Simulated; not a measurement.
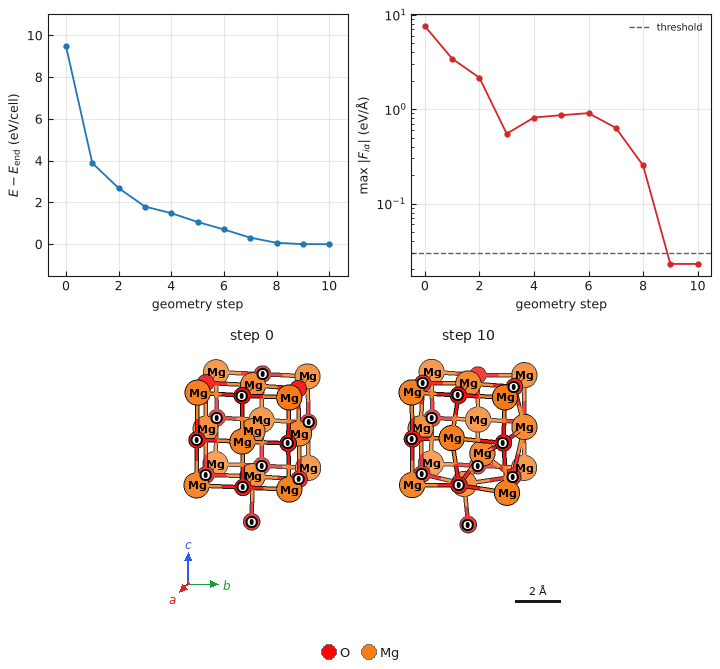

First and last geometry of a relaxation of a defect cell of composition O31Mg33 (cell charge +3), with the history of the run. The picture is a ball-and-stick view of the atoms within 4.2 Å of the atom that moves most (axes of the cell of the calculation (origin shifted)), seen slightly off an axis.

Computed with DFT, PBEsol, PAW, plane waves. (plane-wave cutoff 420 eV; k-point mesh 1 × 1 × 1; mesh shifted by (0.25, 0.25, 0.25); collinear spin; atoms relaxed in a fixed cell; force threshold 0.03 eV/Å; at most 80 steps)

Read the history and describe the run.

Answer. It converged. The energy falls by 9.490 eV per cell of the calculation in 10 geometry steps. The largest force component goes from 7.6 to 0.023 eV/Å. A Mg atom moves most: 1.38 Å along [1 1 −1]. Largest moves by element: Mg 1.38 Å, O 0.15 Å. The cell doesn't change. Near-neighbour distances that change, for instance: Mg–Mg 3.655 → 2.450 Å, Mg–O 2.997 → 1.902 Å, Mg–Mg 2.118 → 3.203 Å, Mg–O 2.972 → 1.902 Å. New near contacts form, among them: Mg–O (2.94 → 1.90 Å), Mg–O (2.97 → 1.90 Å), Mg–O (3.00 → 1.90 Å). Among the angles between lasting bonds that change: O–Mg–O 179.5° → 152.5°, O–Mg–O 178.1° → 152.5°, O–Mg–O 88.1° → 108.7°.

Limits of the set-up: the periodic images lie only 8.4 Å apart, so the values are limited by the cell's size; the cell is charged, on a uniform background, and energies carry no finite-size correction.

Time and hardware: the PBEsol relaxation behind this (64 atoms in its input) took 12 s on one NVIDIA GB300 GPU, with 8 threads of Arm Neoverse V2. The command was `dft run in.yaml --threads 8 --pin off --max-ram 118750MiB --runs-dir r --events-out ev --progress --plain --backend cuda --devices 0,`. The host was shared, and the program was a development build.
